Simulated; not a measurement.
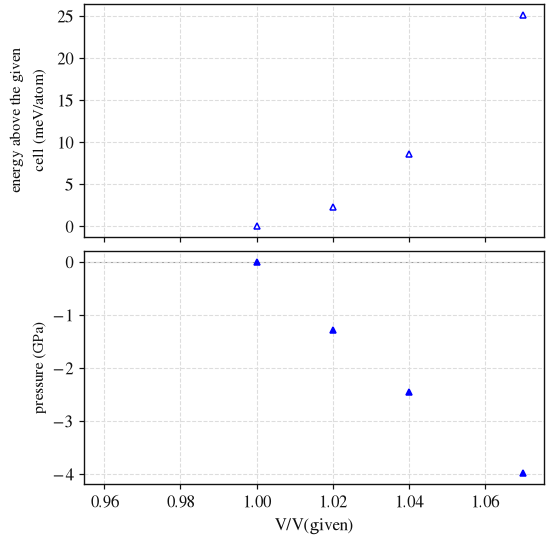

The figure shows the energy above the given cell and pressure against V/V(given) for YTe, space group Pm-3m (No. 221) (cell built by us, not taken from a database).

Cell as given: a = 3.786 Å, b = 3.786 Å, c = 3.786 Å, α = 90.00°, β = 90.00°, γ = 90.00°; 2 atoms.

Calculation: plane-wave density functional theory, PAW datasets, Gaussian smearing 0.05 eV: equation of state, the given cell scaled in volume with shape and atoms relaxed at each volume (as far as symmetry leaves them free); third-order Birch-Murnaghan fit. Level: r2SCAN, no spin polarisation.

PAW set soft_2; wave cutoff 500 eV; k mesh 10×10×10; symmetry use detected.

V(given) is 27.13 Å³/atom.

The points at V/V(given) 0.96 and 0.98 are left out of the plot. What values does the calculation give there?

```
V/V(given)  energy above the given cell (meV/atom)  pressure (GPa)
      0.96                                    9.78           3.009
      0.98                                    2.35           1.426
```

Time and hardware: 6 of the runs behind this (r2SCAN single point; inputs of 2 atoms) took 3.5 to 16 s of wall time each (median 3.8 s), on 2 threads of Arm Neoverse V2. The hosts were shared, so the times are rough. The program was a development build.
